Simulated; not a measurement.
```yaml
crystal:
  lattice:
    - [3.85527, 0.00000, 0.00000]
    - [0.00000, 3.85527, 0.00000]
    - [0.00000, 0.00000, 8.47508]
  atoms:
    - { symbol: Cu, position: [0.00000, 0.00000, 0.50000] }
    - { symbol: Cu, position: [0.50000, 0.50000, 0.50000] }
    - { symbol: Bi, position: [0.00000, 0.50000, 0.84815] }
    - { symbol: Bi, position: [0.50000, 0.00000, 0.15185] }
    - { symbol: S, position: [0.50000, 0.00000, 0.66632] }
    - { symbol: S, position: [0.00000, 0.50000, 0.33368] }
    - { symbol: O, position: [0.50000, 0.50000, 0.00000] }
    - { symbol: O, position: [0.00000, 0.00000, 0.00000] }
```

Space group P4/nmm; a generated structure, not necessarily the stable one; computed without spin polarisation.

Level of theory: DFT PBE+D3(BJ), scalar-relativistic, plane waves, PAW.

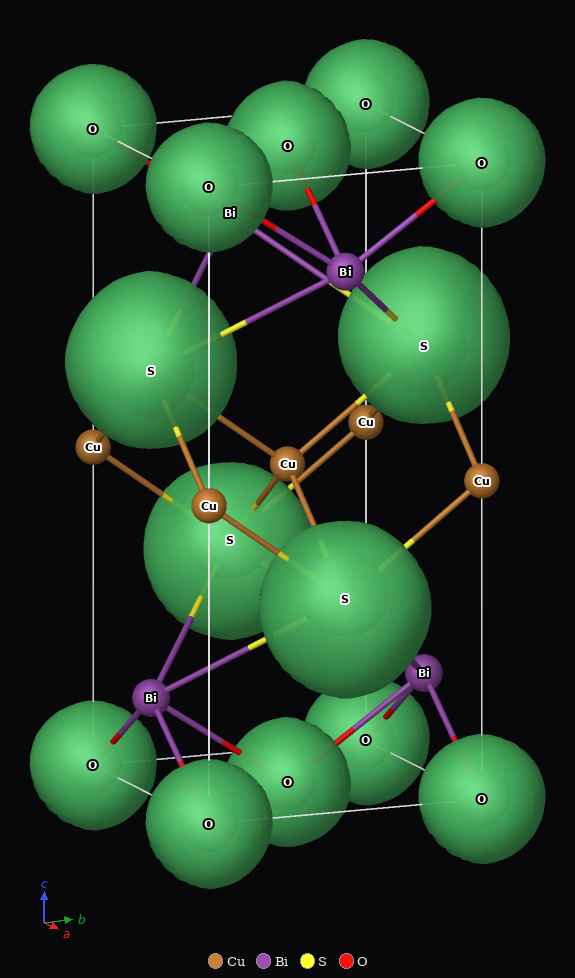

CuBiSO. Isosurface of the electron localisation function at 0.7 (green), seen slightly off an axis. Core shells and regions of very low density are left out. Sticks mark near contacts.

In a PAW calculation such maps are meaningful between the atoms, not at the nuclei.

Question: Identify the bonds, lone pairs and shells in this picture.

Answer: The surface consists of two regions wrapped around O (the valence shell of each) and two regions wrapped around S (the valence shell of each), counted in one cell of 8 atoms. Any copies at cell faces, edges or corners count once. Along the contacts the grid gives the following. Bi–O (2.32 Å): the ELF peaks at about 0.85 in the valence shell of O, 0.6 Å from its nucleus, and drops to about 0.20 between the two atoms; no localised pair shows between them. Cu–S (2.39 Å): the ELF peaks at about 0.85 in the valence shell of S, 0.8 Å from its nucleus, and is about 0.40 at the midpoint.

Cost: the PBE+D3(BJ) cell relaxation behind this (8 atoms in its input) took 85 s on 2 threads of Intel Xeon at 2.7 GHz, with a peak memory of 0.64 GiB. The command was `dft run input.yaml --threads 2 --pin off --max-ram 5120MiB --backend cpu --events-out ev --progress --plain --runs-dir out`. The host was shared, so the time is rough. The program was a development build.
